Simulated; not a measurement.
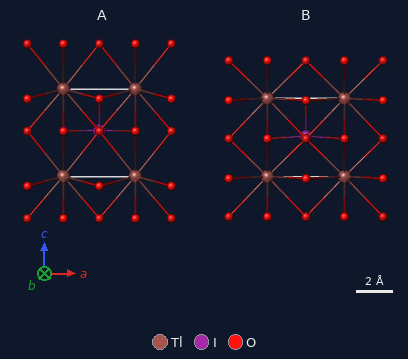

Two geometries of solid TlIO3 (built on the tetragonal perovskite type) (coarse preliminary run), drawn at one scale. One is the start of a relaxation, the other its converged end. The picture is a ball-and-stick view of the cell of the calculation, seen along the b axis.

These are results of DFT r2SCAN, scalar-relativistic, plane waves, PAW, not measurements. (plane-wave cutoff 500 eV; k-point mesh 4 × 4 × 4; occupations gaussian; smearing width 0.1 eV; no spin polarisation; cell and atoms relaxed; force threshold 0.04 eV/Å; at most 70 steps)

> Which one is relaxed?

Structure A is the relaxed one. Case: tetragonal perovskite type (P4mm, No. 99). An O atom moves most relative to the cell: 0.42 Å along −c. Largest moves by element: O 0.42 Å, I 0.05 Å, Tl 0.02 Å. Cell: a = b 4.374 → 4.086 Å (−6.6 %), c 4.429 → 4.952 Å (+11.8 %). Volume −2.5 %. Among the contacts that change: I–O 2.392 → 3.143 Å, I–O 2.037 → 1.808 Å, O–Tl 3.066 → 3.275 Å, O–Tl 3.095 → 2.943 Å. Bond angles that change, for instance: O–I–O 173.0° → 178.8°, I–O–I 173.0° → 178.8°, O–I–O 93.5° → 90.6°. The space group stays P4mm (No. 99). The energy falls by 202 meV per atom in 7 accepted moves (8 points after the start). The largest force component goes from 2.7 to 0.03 eV/Å. Pressure: −10.63 GPa at the start and −0.02 GPa at the end. At 1 point the geometry stayed and the basis and grid were re-selected for the new cell (energy shift of 0.2 meV per atom at most each time).

Cost: the r2SCAN cell relaxation behind this (5 atoms in its input) took 2.2 min of wall time on one thread of Intel Xeon Platinum 8259CL (Skylake/Cascade Lake), with a peak memory of 0.56 GiB. The command was `dft run input.yaml --threads 1 --pin off --max-ram 2560MiB --backend cpu --events-out ev --progress --plain --runs-dir out`. The host was shared, so the time is rough. The program was a development build.
